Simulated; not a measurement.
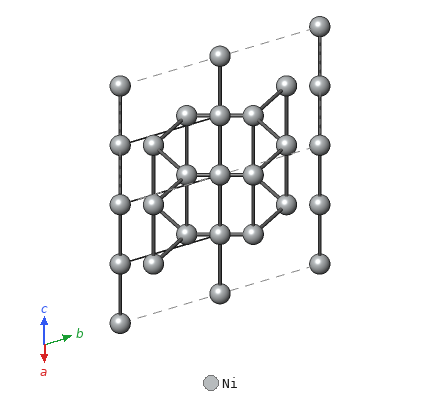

Ni (P6/mmm, No. 191): the end point of a relaxation with DFT, LDA (PW92), plane waves (420 eV) with PAW, scalar-relativistic; the starting structure was generated, so it need not be a known form of this composition.

```xyz
3
Lattice="3.8876 0.0000 0.0000 -1.9438 3.3668 0.0000 0.0000 0.0000 2.3363" Properties=species:S:1:pos:R:3 pbc="T T T"
Ni    0.0000    0.0000    0.0000
Ni    0.0000    2.2445    1.1681
Ni    1.9438    1.1223    1.1681
```

### What will an integrated-DPC-like image along [101] show? Simulated as the projected potential of neutral atoms (B = 0.5 Å²) blurred by a 0.50 Å probe, the thin-sample limit of integrated differential phase contrast. Shot noise and the speckle of an amorphous layer were added.

The columns repeat on a centred rectangular net of 2.00 × 6.73 Å (plane group c2mm). All columns are alike (Ni). The shortest distance between visible columns is 1.12 Å in projection. Along the beam the structure repeats every 4.54 Å (by the cell; the image doesn't show it).

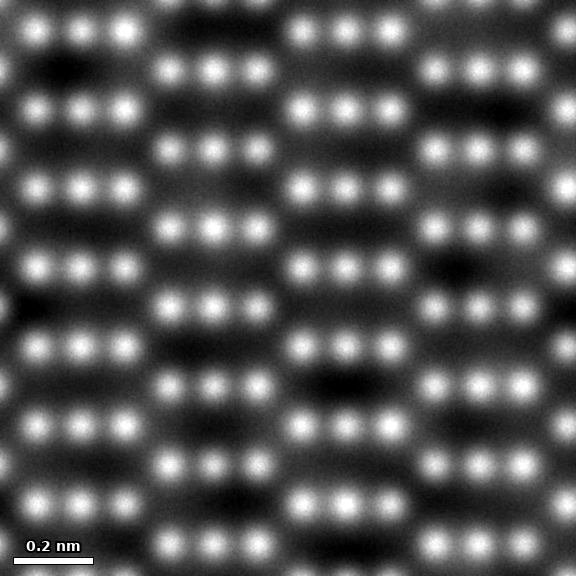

The simulated image.

Time and hardware: the run behind this (3 atoms in its input) took 15 s of wall time on 2 threads of Intel Xeon Platinum 8488C (Sapphire Rapids). The host was shared with other jobs. The program was a development build.
